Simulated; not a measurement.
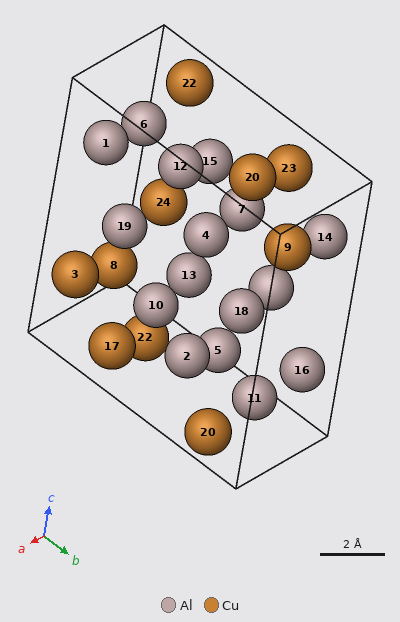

Fig. 1: The structure (spheres-only view of the cell of the calculation, set on other vectors, seen slightly off an axis; atoms are numbered from 1 in the order of the input). An atom can appear more than once, as a periodic image.

## Density-of-states calculation of Al₂Cu

Al₂Cu (P1, 24 atoms in the cell), computed with DFT PBE, scalar-relativistic, plane waves, PAW, no spin polarisation.

The structure was made by swapping elements on the sites of another compound; it need not be a known phase. It belongs to a series of runs on one base structure; here: Al and Cu exchanged on 3 pairs of sites drawn at random in a supercell of the crystal, relaxed. Figures and captions count atoms from 1; the log counts them from 0 in places.

## What the program printed
```
scf.n_extra_bands = 12 over 100 filled bands (N_el = 200.0): the run solves 112 bands
Engine: dft, aarch64-unknown-linux-gnu
Pseudopotentials: kind: paw
Pseudopotential: Al, paw, valence charge 3, recommended cutoff 420 eV (normal), Al.paw
Pseudopotential: Cu, paw, valence charge 19, recommended cutoff 420 eV (normal), Cu.paw
Functional definition: PBE
  parameter kappa = 0.804
  parameter beta = 0.06672455060314922
  exchange = pbe_x(kappa = kappa, mu = beta*pi^2/3)
  correlation = pbe_c(beta = beta)
Crystal: 24 atoms, lattice volume = 399.909 Å³
Basis set: ecut = 420 eV, 7805 PW (Γ), exchange–correlation on 120×120×120 points (8 copies of the dense FFT grid, shifted against one another)
Bands: 112, of which v1, the nominal top of the filled ones, is band 100 counted from 1 (99 counted from 0)
Symmetry: 1 space group operations
Space group: P1 (ITA 1), of the structure as read, at distance tolerance 7.4e-5 Å
k-points: 92 of 180 (time reversal used)
Non-local potential: Al, projectors of the file, l = 0: 2, l = 1: 2, l = 2: 1
Non-local potential: Cu, projectors of the file, l = 0: 3, l = 1: 2, l = 2: 3, l = 3: 1
PAW form: soft (Blöchl's): semilocal exchange-correlation on the pseudo side does not see the compensation charge
PAW one-centre angular grid: Al, 110 points (default); XC on 64 Gauss nodes
PAW one-centre angular grid: Cu, 590 points (default); XC on 64 Gauss nodes
Initial density: superposition of atomic densities (neutral atoms: chi_scale 0, normalization atom), corrected by the library's trained network
Initial wavefunctions: pseudopotential atomic-orbital guess
Functional: x = pbe(κ = 0.804, μ = 0.2195149727645171), c = pbe(β = 0.06672455060314922)
SCF iter   1: F=—  HF=-61602.036956 eV  |F-HF|=—  |Δ(HF+E_count)|=         —  Δρ=2.61e-3  dr2=3.93e-2  ethr=1.77e-3  ⟨swp⟩=6.1  Hψ=42073  notcnv=0
preconditioner: auto → Kerker (q_TF=auto, 2.431 Å⁻¹)  [metal: Δε(μ)=0.001 eV  Ē_g=5.345 eV  σ=0.100 eV  W_gap=0.00  n_scr=98 (ndim 8)  ℏωp=21.7 eV  f_vac=0.000  D(μ)=7.82/eV (n_scr^D=54)]
SCF iter   2: F=—  HF=-61602.040081 eV  |F-HF|=—  |Δ(HF+E_count)|=   3.12e-3  Δρ=2.57e-3  dr2=2.01e-2  ethr=1.97e-5  ⟨swp⟩=2.0  Hψ=18328  notcnv=0
SCF iter   3: F=—  HF=-61602.037482 eV  |F-HF|=—  |Δ(HF+E_count)|=   2.60e-3  Δρ=1.27e-3  dr2=1.07e-2  ethr=1.01e-5  ⟨swp⟩=2.0  Hψ=18433  notcnv=0
SCF iter   4: F=—  HF=-61602.036642 eV  |F-HF|=—  |Δ(HF+E_count)|=   8.41e-4  Δρ=6.33e-4  dr2=2.64e-3  ethr=5.36e-6  ⟨swp⟩=1.9  Hψ=10634  notcnv=0
SCF iter   5: F=—  HF=-61602.036433 eV  |F-HF|=—  |Δ(HF+E_count)|=   2.09e-4  Δρ=4.07e-4  dr2=7.89e-4  ethr=1.32e-6  ⟨swp⟩=2.0  Hψ=15211  notcnv=0
SCF iter   6: F=—  HF=-61602.036325 eV  |F-HF|=—  |Δ(HF+E_count)|=   1.08e-4  Δρ=1.11e-4  dr2=1.08e-4  ethr=3.94e-7  ⟨swp⟩=2.0  Hψ=14514  notcnv=0
SCF iter   7: F=—  HF=-61602.036324 eV  |F-HF|=—  |Δ(HF+E_count)|=   1.24e-6  Δρ=1.82e-4  dr2=9.48e-5  ethr=5.39e-8  ⟨swp⟩=2.0  Hψ=15403  notcnv=0
SCF iter   8: F=—  HF=-61602.036339 eV  |F-HF|=—  |Δ(HF+E_count)|=   1.48e-5  Δρ=5.49e-5  dr2=1.37e-5  ethr=4.74e-8  ⟨swp⟩=2.0  Hψ=14438  notcnv=0
SCF iter   9: F=—  HF=-61602.036340 eV  |F-HF|=—  |Δ(HF+E_count)|=   1.11e-6  Δρ=3.34e-5  dr2=4.41e-6  ethr=6.85e-9  ⟨swp⟩=2.4  Hψ=13599  notcnv=0
SCF iter  10: F=—  HF=-61602.036341 eV  |F-HF|=—  |Δ(HF+E_count)|=   1.09e-6  Δρ=5.34e-5  dr2=7.61e-6  ethr=2.21e-9  ⟨swp⟩=2.0  Hψ=18580  notcnv=0
SCF iter  11: F=—  HF=-61602.036340 eV  |F-HF|=—  |Δ(HF+E_count)|=   1.34e-6  Δρ=1.30e-5  dr2=5.24e-7  ethr=2.21e-9  ⟨swp⟩=2.0  Hψ=18563  notcnv=0
SCF iter  12: F=—  HF=-61602.036340 eV  |F-HF|=—  |Δ(HF+E_count)|=   3.93e-8  Δρ=5.11e-6  dr2=1.23e-7  ethr=2.62e-10  ⟨swp⟩=2.0  Hψ=13379  notcnv=0
SCF iter  13: F=-61602.036340 eV  HF=-61602.036340 eV  |F-HF|=7.66e-8  |Δ(HF+E_count)|=   3.52e-9  Δρ=4.73e-6  dr2=6.34e-8  ethr=5.00e-11  ⟨swp⟩=8.7  Hψ=41549  notcnv=0
SCF 1 converged in 13 iterations: F = -61602.036340 eV  dr2 = 6.34e-8
  greatest PAW one-centre occupation: 1.000 electrons in one spin orbital (limit 2), on the Cu atom at site 2 (counted from 0), in its partial waves of l = 0
```

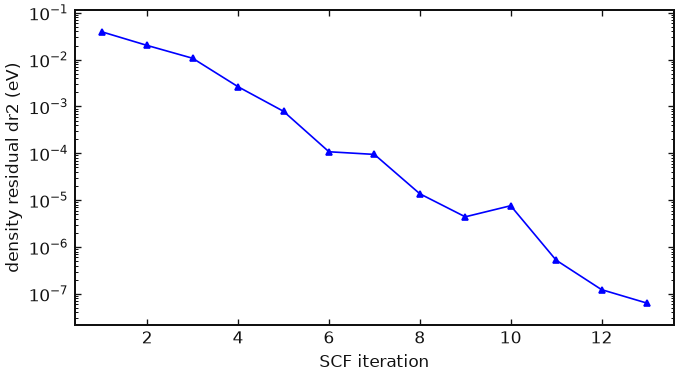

Fig. 2: Convergence of the self-consistent field: density residual dr2 against the SCF iteration. The residual falls almost steadily, with no more than small rises.

```
SCF converged after 13 iterations
Free energy (F): -61602.036340 eV
Harris-Foulkes:  -61602.036340 eV  (|F-HF|=7.66e-8)
Internal energy: -61601.997086 eV  (E = F + TS)
E sigma→0 (E₀):  -61602.016713 eV
Entropy (-TS):   -0.039253 eV (-1.636 meV/atom)
Fermi energy:    8.669705 eV
--- Per-component energies (eV) ---
  E_band       = -3988.115430
  E_kinetic    = 2754.405419
  E_local      = -53165.422117  (includes V_loc(G=0)·N_el)
  E_nonlocal   = 3247.563759
  E_hartree    = 24090.367990
  E_xc         = -1350.479436
  E_vxc        = -1385.581607  (∫ρ·V_xc dr)
  E_paw        = -20751.329280  (= ΣΔE_a)
  E_vpaw       = -3619.836787  (= ΣTr[D̂ρ^β])
  E_aug_tail   = 0.002175  (compensation charges beyond the density's cutoff)
  E_ewald      = -16427.105596
  E_smearing   = -0.039253  (= −TS)
  E_closure    = -0.000000  (closes the sum)
  Σ components = -61602.036340   (vs F -61602.036340, Δ=0.00e0)
--- Forces (eV/Å), atoms counted from 1 ---
  atom   1  Al    -0.02925385     0.00605348    -0.01743882
  atom   2  Al    -0.00705204     0.03429445    -0.06709222
  atom   3  Cu    -0.01248700     0.00173145    -0.02525176
  atom   4  Al    -0.00513780     0.05260739     0.01110668
  atom   5  Al    -0.03418182    -0.00790591    -0.04146901
  atom   6  Al    -0.02215524     0.02221441     0.01760732
  atom   7  Al     0.00447819    -0.02118608     0.01643999
  atom   8  Cu     0.01015678     0.00148383     0.00734690
  atom   9  Cu     0.01193345     0.00716239     0.02650929
  atom  10  Al     0.00809763    -0.00351183     0.01458127
  atom  11  Al    -0.03563441    -0.00286686    -0.03303545
  atom  12  Al    -0.01681207    -0.01736904     0.03880481
  atom  13  Al     0.02958785    -0.03799306     0.01295279
  atom  14  Al     0.05282970    -0.02723775     0.04923348
  atom  15  Al    -0.02592568    -0.01864039    -0.00081793
  atom  16  Al     0.03760462    -0.01386226    -0.03476512
  atom  17  Cu     0.01973505     0.01490574     0.03013946
  atom  18  Al     0.00566272     0.01024137     0.02944982
  atom  19  Al     0.00753151     0.03206072    -0.01548603
  atom  20  Cu     0.01007437     0.00527772     0.01312678
  atom  21  Al     0.00607953    -0.01011807     0.00256919
  atom  22  Cu    -0.00244670    -0.01063783    -0.01554648
  atom  23  Cu    -0.00950170    -0.00904839    -0.01549548
  atom  24  Cu    -0.00318207    -0.00764741    -0.00349704
  max |Σ_I F_I| component: 2.76e-5 eV/Å
--- Stress (GPa, compression-positive) ---
       -0.160119      -0.395208       0.265806
       -0.395208      -0.006196       0.190553
        0.265806       0.190553       0.105398
  P = ⅓ Tr σ = -0.0203 GPa (-0.203 kbar)
--- Band table (eV; the first three rows and the last of 92) ---
  k-point 0: bands = ["-105.1427", "-105.0017", "-104.9757", "-104.8175", "-104.7080", "-104.2913", "-104.2879", "-103.9321", "-62.5296", "-62.5143", "-62.4269", "-62.4047", "-62.3717", "-62.3539", "-62.3240", "-62.2904", "-62.2832", "-62.2253", "-62.1608", "-62.1219", "-62.1117", "-62.0858", "-61.9919", "-61.6918", "-61.6791", "-61.6741", "-61.6474", "-61.6349", "-61.5971", "-61.3344", "-61.3133", "-61.2574", "-1.2990", "1.2180", "1.2689", "1.4527", "1.5505", "2.0546", "2.2265", "2.2636", "2.3554", "2.5036", "2.6185", "2.8078", "3.0542", "3.3810", "3.4186", "3.8620", "4.0438", "4.1928", "4.3815", "4.4040", "4.4246", "4.4785", "4.5122", "4.5535", "4.5771", "4.6026", "4.6325", "4.6546", "4.6805", "4.6824", "4.7407", "4.7561", "4.8663", "4.8769", "4.9057", "4.9189", "4.9341", "4.9922", "5.0087", "5.1770", "5.4390", "5.4673", "5.5278", "5.6348", "5.6690", "5.7136", "5.7210", "5.7483", "5.8340", "5.8677", "5.9464", "5.9773", "6.0366", "6.1023", "6.1794", "6.6290", "6.7754", "6.8524", "7.0271", "7.1342", "7.5441", "7.7427", "7.9099", "8.4240", "8.7038", "8.8961", "9.1792", "9.4322", "9.5271", "9.6571", "9.7425", "9.8797", "10.0906", "10.2308", "10.3506", "10.4878", "10.5852", "10.7350", "10.7815", "10.8626"]
  k-point 1: bands = ["-105.1427", "-105.0017", "-104.9757", "-104.8175", "-104.7080", "-104.2913", "-104.2879", "-103.9321", "-62.5296", "-62.5143", "-62.4269", "-62.4047", "-62.3717", "-62.3539", "-62.3240", "-62.2904", "-62.2832", "-62.2253", "-62.1608", "-62.1219", "-62.1117", "-62.0858", "-61.9919", "-61.6918", "-61.6791", "-61.6741", "-61.6474", "-61.6349", "-61.5971", "-61.3344", "-61.3133", "-61.2574", "-1.1681", "0.7161", "1.2169", "1.2962", "1.4148", "1.8951", "2.1104", "2.3164", "2.5180", "2.5490", "2.7005", "3.2330", "3.3600", "3.7369", "3.8349", "3.9724", "4.0677", "4.1765", "4.3943", "4.4158", "4.4280", "4.4621", "4.5146", "4.5378", "4.5710", "4.6068", "4.6209", "4.6763", "4.6968", "4.7039", "4.7499", "4.7653", "4.8421", "4.8674", "4.9041", "4.9282", "4.9751", "4.9844", "5.0423", "5.1735", "5.4230", "5.4408", "5.5055", "5.6125", "5.6424", "5.6887", "5.7270", "5.7487", "5.8486", "5.8634", "5.9339", "5.9700", "6.0568", "6.1080", "6.2057", "6.3307", "6.3999", "6.7475", "6.9086", "7.0586", "7.2406", "7.8523", "7.9733", "8.2367", "8.5525", "8.7979", "8.9306", "9.0597", "9.2911", "9.4027", "9.5271", "9.7697", "9.8271", "10.1586", "10.2053", "10.4072", "10.4640", "10.6263", "10.8213", "10.9415"]
  k-point 2: bands = ["-105.1427", "-105.0018", "-104.9757", "-104.8175", "-104.7080", "-104.2913", "-104.2879", "-103.9321", "-62.5296", "-62.5143", "-62.4269", "-62.4047", "-62.3717", "-62.3539", "-62.3240", "-62.2904", "-62.2832", "-62.2253", "-62.1608", "-62.1219", "-62.1117", "-62.0858", "-61.9919", "-61.6918", "-61.6791", "-61.6741", "-61.6474", "-61.6349", "-61.5971", "-61.3344", "-61.3133", "-61.2574", "-0.7847", "-0.1140", "1.1594", "1.3091", "1.4382", "1.6381", "1.6987", "1.9906", "2.9301", "3.0077", "3.1738", "3.5422", "3.7351", "3.8698", "4.0261", "4.1369", "4.2945", "4.3497", "4.3974", "4.4343", "4.4593", "4.4928", "4.5078", "4.5385", "4.5786", "4.6013", "4.6299", "4.6579", "4.6899", "4.7220", "4.7307", "4.7588", "4.7960", "4.8738", "4.9160", "4.9469", "5.0109", "5.0950", "5.1605", "5.2333", "5.3166", "5.3565", "5.4079", "5.5062", "5.6238", "5.6925", "5.7319", "5.7492", "5.8299", "5.8902", "5.9280", "5.9713", "5.9807", "6.0824", "6.1048", "6.3654", "6.5063", "6.6840", "6.9259", "7.1571", "7.3393", "7.4556", "7.5390", "7.5899", "7.7648", "8.1076", "8.1655", "8.2926", "9.0053", "9.3601", "9.4913", "9.5875", "9.7266", "9.8528", "10.0066", "10.0725", "10.1864", "10.4464", "10.9760", "11.5378"]
  k-point 91: bands = ["-105.1427", "-105.0018", "-104.9757", "-104.8175", "-104.7080", "-104.2913", "-104.2879", "-103.9321", "-62.5296", "-62.5143", "-62.4269", "-62.4047", "-62.3717", "-62.3539", "-62.3240", "-62.2904", "-62.2832", "-62.2253", "-62.1608", "-62.1219", "-62.1117", "-62.0858", "-61.9919", "-61.6918", "-61.6791", "-61.6741", "-61.6474", "-61.6349", "-61.5971", "-61.3344", "-61.3133", "-61.2574", "-0.5352", "-0.1367", "0.5766", "0.8108", "0.9611", "1.4604", "2.9333", "2.9951", "3.2268", "3.4132", "3.4533", "3.5897", "3.6798", "3.7825", "3.9689", "4.0242", "4.1523", "4.2013", "4.2606", "4.2730", "4.3344", "4.4826", "4.5341", "4.5635", "4.5919", "4.6233", "4.6524", "4.6834", "4.7274", "4.7841", "4.8096", "4.8397", "4.8612", "4.9042", "4.9369", "4.9584", "4.9999", "5.0946", "5.2005", "5.2320", "5.2641", "5.3333", "5.3986", "5.4262", "5.5385", "5.6021", "5.6640", "5.7069", "5.7316", "5.8034", "5.8309", "5.9264", "6.0333", "6.0663", "6.1433", "6.1744", "6.2557", "6.3027", "6.4283", "6.4478", "6.5956", "6.7811", "7.3025", "7.8683", "8.1392", "8.1964", "8.3559", "8.5516", "8.9765", "9.2842", "9.4860", "9.7162", "9.8666", "10.2445", "10.4702", "10.8951", "10.9331", "11.3321", "11.5322", "11.9378"]
--- Löwdin populations: 24 sites ---
  site symbol       q [e]
     0     Al      3.1694
     1     Al      3.0465
     2     Cu     18.4748
     3     Al      3.1237
     4     Al      3.1276
     5     Al      3.2449
     6     Al      3.2170
     7     Cu     18.4204
     8     Cu     18.4435
     9     Al      3.1696
    10     Al      3.2505
    11     Al      3.2233
    12     Al      3.3052
    13     Al      3.1658
    14     Al      3.2183
    15     Al      3.3354
    16     Cu     18.4274
    17     Al      3.1925
    18     Al      3.2953
    19     Cu     18.4271
    20     Al      3.2353
    21     Cu     18.3753
    22     Cu     18.3689
    23     Cu     18.3930
  spilling = 0.006746 (of n_electrons = 200.000000)
```

## File populations.tsv
```
# site	symbol	l	j	q
# orbitals = lowdin
# n_electrons = 200.000000
# spilling = 0.006746
0	Al	0_3S	-	0.972247
0	Al	1_3P	-	2.197169
1	Al	0_3S	-	0.972556
1	Al	1_3P	-	2.073946
2	Cu	0_3S	-	1.991857
2	Cu	0_4S	-	0.741668
2	Cu	1_3P	-	5.997006
2	Cu	2_3D	-	9.744315
3	Al	0_3S	-	0.982231
3	Al	1_3P	-	2.141464
4	Al	0_3S	-	0.927380
4	Al	1_3P	-	2.200215
5	Al	0_3S	-	1.001687
5	Al	1_3P	-	2.243190
6	Al	0_3S	-	0.973810
6	Al	1_3P	-	2.243171
7	Cu	0_3S	-	1.988757
7	Cu	0_4S	-	0.699562
7	Cu	1_3P	-	5.996463
7	Cu	2_3D	-	9.735616
8	Cu	0_3S	-	1.990200
8	Cu	0_4S	-	0.729847
8	Cu	1_3P	-	5.996741
8	Cu	2_3D	-	9.726721
9	Al	0_3S	-	0.993590
9	Al	1_3P	-	2.175995
10	Al	0_3S	-	1.005040
10	Al	1_3P	-	2.245484
11	Al	0_3S	-	0.929942
11	Al	1_3P	-	2.293360
12	Al	0_3S	-	1.064551
12	Al	1_3P	-	2.240643
13	Al	0_3S	-	1.007522
13	Al	1_3P	-	2.158321
14	Al	0_3S	-	1.041091
14	Al	1_3P	-	2.177230
15	Al	0_3S	-	1.113612
15	Al	1_3P	-	2.221747
16	Cu	0_3S	-	1.985008
16	Cu	0_4S	-	0.737138
16	Cu	1_3P	-	5.995793
16	Cu	2_3D	-	9.709508
17	Al	0_3S	-	0.896085
17	Al	1_3P	-	2.296387
18	Al	0_3S	-	0.911027
18	Al	1_3P	-	2.384270
19	Cu	0_3S	-	1.983685
19	Cu	0_4S	-	0.739841
19	Cu	1_3P	-	5.995454
19	Cu	2_3D	-	9.708137
20	Al	0_3S	-	0.887195
20	Al	1_3P	-	2.348149
21	Cu	0_3S	-	1.982591
21	Cu	0_4S	-	0.700615
21	Cu	1_3P	-	5.995487
21	Cu	2_3D	-	9.696578
22	Cu	0_3S	-	1.983457
22	Cu	0_4S	-	0.692045
22	Cu	1_3P	-	5.995633
22	Cu	2_3D	-	9.697793
23	Cu	0_3S	-	1.985559
23	Cu	0_4S	-	0.698704
23	Cu	1_3P	-	5.995455
23	Cu	2_3D	-	9.713302
```

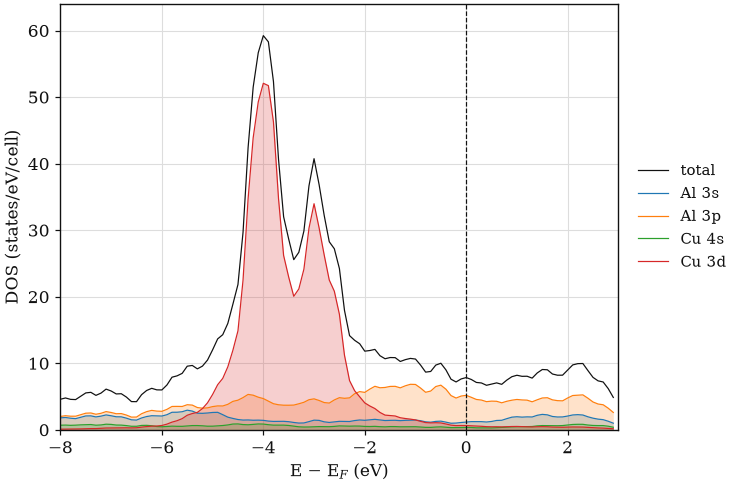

Fig. 3: Density of states (projected on Löwdin-orthogonalised atomic shells), with energies from the Fermi level. There are states at the Fermi level: a metal at this level of theory.

The run was set up as follows.

## The input
```yaml
crystal:
  lattice:
    - [-4.228357, -4.008094, 6.18741]
    - [-4.013385, 3.884595, -6.133531]
    - [4.102331, -3.874701, -6.18096]
  atoms:
    - { symbol: Al, position: [0.2701347093, 0.3370901121, 0.12228924] }
    - { symbol: Al, position: [0.7701654127, 0.367359898, 0.1167217204] }
    - { symbol: Cu, position: [0.2251386344, 0.8415829691, 0.1026201684] }
    - { symbol: Al, position: [0.7891062134, 0.8926346399, 0.1595792671] }
    - { symbol: Al, position: [0.2724129337, 0.4367384865, 0.6935357216] }
    - { symbol: Al, position: [0.7162539446, 0.3525551228, 0.5822384955] }
    - { symbol: Al, position: [0.2078105928, 0.8730695753, 0.5989859987] }
    - { symbol: Cu, position: [0.7358335678, 0.9048446622, 0.6481149823] }
    - { symbol: Cu, position: [0.264018569, 0.0906043709, 0.3434533332] }
    - { symbol: Al, position: [0.785008037, 0.124157969, 0.4019344559] }
    - { symbol: Al, position: [0.2869646345, 0.6761230969, 0.4239078086] }
    - { symbol: Al, position: [0.7403807885, 0.5751611218, 0.329237669] }
    - { symbol: Al, position: [0.1893216147, 0.0829484798, 0.8427101441] }
    - { symbol: Al, position: [0.767319585, 0.1458402832, 0.8877184809] }
    - { symbol: Al, position: [0.219944698, 0.6418742487, 0.8809593508] }
    - { symbol: Al, position: [0.7545780802, 0.6681969823, 0.8627363991] }
    - { symbol: Cu, position: [0.505978886, 0.2104681516, 0.2131495301] }
    - { symbol: Al, position: [0.1024102518, 0.2827646059, 0.3233184793] }
    - { symbol: Al, position: [0.520617477, 0.7321792581, 0.2900973751] }
    - { symbol: Cu, position: [0.9871610995, 0.7305892508, 0.2272953762] }
    - { symbol: Al, position: [0.4559968035, 0.2607095588, 0.700542268] }
    - { symbol: Cu, position: [0.9991592815, 0.2690863125, 0.7644793139] }
    - { symbol: Cu, position: [0.5015052453, 0.7916204666, 0.7918288425] }
    - { symbol: Cu, position: [0.9247050351, 0.7232833898, 0.6843632189] }
basis:
  ecutwfc: 420
kpoints:
  mp_grid: { grid: [6, 6, 5] }
hamiltonian:
  xc: pbe
scf:
  occupations: { method: gaussian, width: 0.1 }
  n_extra_bands: 12
output:
  forces: true
  stress: true
  eigenvalues: true
  populations: true
  dos:
    method: { smearing: { sigma: 0.1, scheme: gaussian } }
    projected: true
    de: 0.02
```

Launch command:
```bash
dft run input.yaml --threads 4 --pin off --max-ram 9216MiB --backend cpu --events-out ev --progress --plain --runs-dir out
```

## Results in brief

- outcome: converged
- space group (tolerance 0.01 Å): P1 (1)
- electrons treated: 200
- free energy: −61602.0363 eV
- Fermi energy: 8.670 eV
- gap on the k-point mesh: none (metallic)
- pressure: −0.02 GPa
- largest force (length of the vector): 0.077 eV/Å
- hardware: 4 threads of Arm Neoverse V1, 24 GiB of memory available, shared host
- wall time: 4.5 min (CPU time 18 min)
- peak memory: 3 GiB
